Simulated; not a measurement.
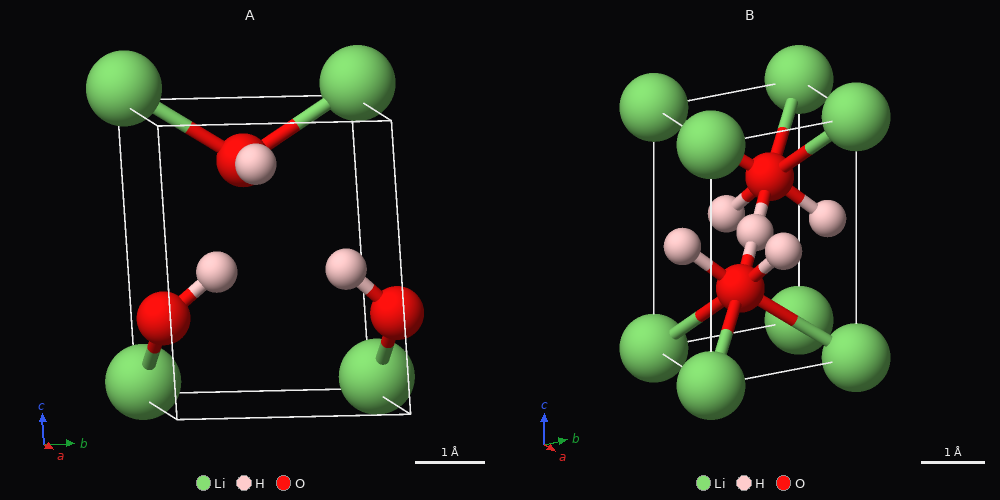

Two structures of LiH₃O₂, each relaxed to rest (conventional cells in solid outline, small ones repeated, not to one scale). Method: DFT, PBEsol, plane waves, PAW, without spin polarisation.

Name structures A and B.

A: 6 atoms a cell on a primitive monoclinic lattice, Pm. B: 6 atoms a cell on a primitive hexagonal lattice, P-3m1.

Which form lies lower?

A is lower, by 136 meV/atom at this level of theory (energies at zero smearing). Volumes: A 7.5, B 6.4 Å³/atom.

One or both may be structure types tried for this composition rather than known phases.

Of two timed runs behind this (PBEsol relaxation), the shorter took 6.9 s of wall time and the longer 4 min, on 2 threads of Arm Neoverse V2 or Intel Xeon Platinum 8259CL (Skylake/Cascade Lake). Shared hosts; development build.
